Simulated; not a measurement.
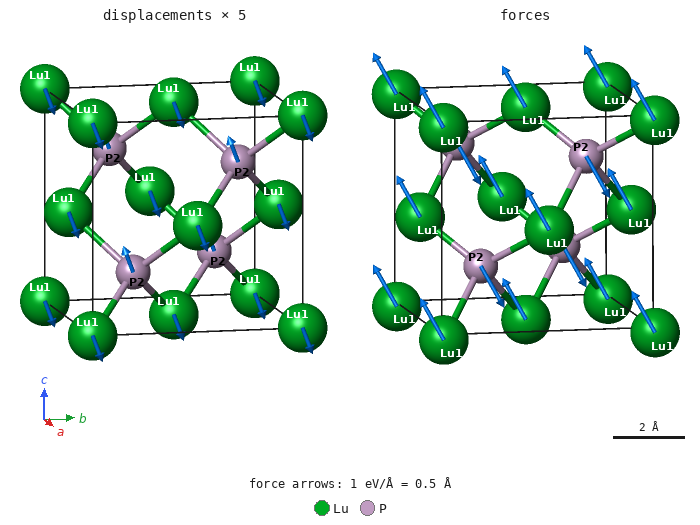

Left: crystalline LuP (built on the zincblende type), with blue arrows for the displacements applied to it (without the part that the change of the cell carries along). Right: the displaced structure with the computed forces. Besides, the cell is strained by +1.5 % along [3 −3 2], +0.2 % along [2 3 1], −0.4 % along [2 0 −3] (volume +1.3 %). A ball-and-stick model of the conventional cell (4 times the calculation's cell), seen slightly off an axis. Lengths and directions refer to the drawn axes.

Level of theory: DFT r2SCAN, scalar-relativistic, plane waves, PAW. (plane-wave cutoff 500 eV; k-point mesh 6 × 6 × 6; occupations gaussian; smearing width 0.05 eV; no spin polarisation)

How do the forces relate to the distortion?

Atoms are displaced by 0.16 Å relative to the cell: Lu1 0.16 Å along [0 1 −3], P2 0.16 Å along [0 −1 3]. No relaxation follows. Energy change: +224 meV per atom. The pressure goes from 0.0 to 2.0 GPa. The principal stresses (compression positive) are 13.0 GPa along [2 2 −1], −1.1 GPa along [0 1 2], −5.8 GPa along [2 −2 1]. The largest forces, 2.8 eV/Å, act on Lu1 and P2; on Lu1 it points along [−1 −1 2]. The forces mostly point back along the displacements (cosine −0.94). Among the bonded contacts that change: Lu–P 2.658 → 2.412 to 2.943 Å. The space group (tolerance 0.01 Å) goes from F-43m (No. 216) to P1 (No. 1).

Wall-clock times with 2 atoms in the input: r2SCAN single point, 7.1 s; r2SCAN elastic-constant run, 24 s. They ran on 2 threads of AMD EPYC 9R45 (Zen 5). Launch command: `dft run input.yaml --threads 2 --pin off --max-ram 2662MiB --backend cpu --events-out ev --progress --plain --runs-dir out`. This isn't a like-for-like benchmark. The hosts were shared, so the times are rough. The program was a development build.
